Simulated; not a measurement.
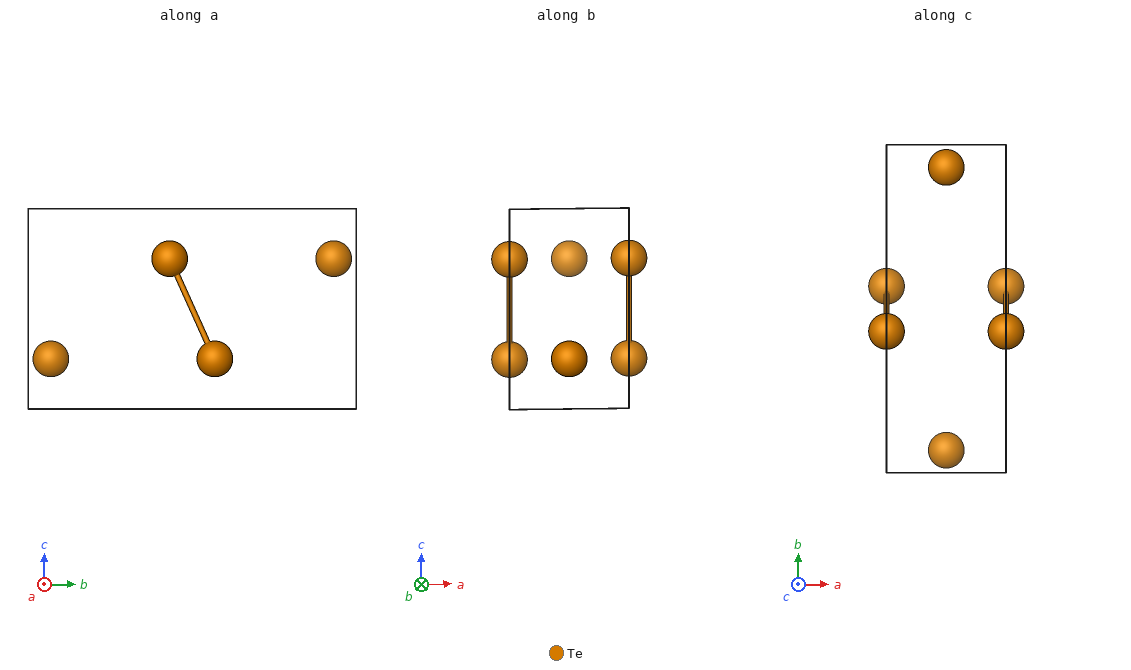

An orthographic ball-and-stick view of the structure, along the a axis, along the b axis and along the c axis. The drawn cell (a repeat of the simulation cell) is outlined; an atom on or near a face, edge or corner is repeated at each equivalent position.

Lattice parameters: a = 3.207 Å, b = 8.806 Å, c = 5.379 Å, α = 90.00°, β = 89.36°, γ = 90.00°. Put a along x and b in the xy plane.

Q: Record the structure as a POSCAR file, with free fractional coordinates to two decimals.

A:
```
Te
1.0
     3.207    0.000    0.000
     0.000    8.806    0.000
     0.060    0.000    5.379
Te
4
Direct
  0.00 0.43 0.75
  0.00 0.57 0.25
  0.50 0.07 0.25
  0.50 0.93 0.75
```

Starting structure: a structure type filled with this element by a generator (whether the element takes this form wasn't checked). Earlier steps of the study may have refined or changed the cell and positions. The program was used for an electronic-structure calculation on it.

Timing: the r2SCAN equation of state behind this (2 atoms in its input) took 2.1 min on one thread of Intel Xeon Platinum 8259CL (Skylake/Cascade Lake). The host was shared, so the time is rough. The program was a development build.
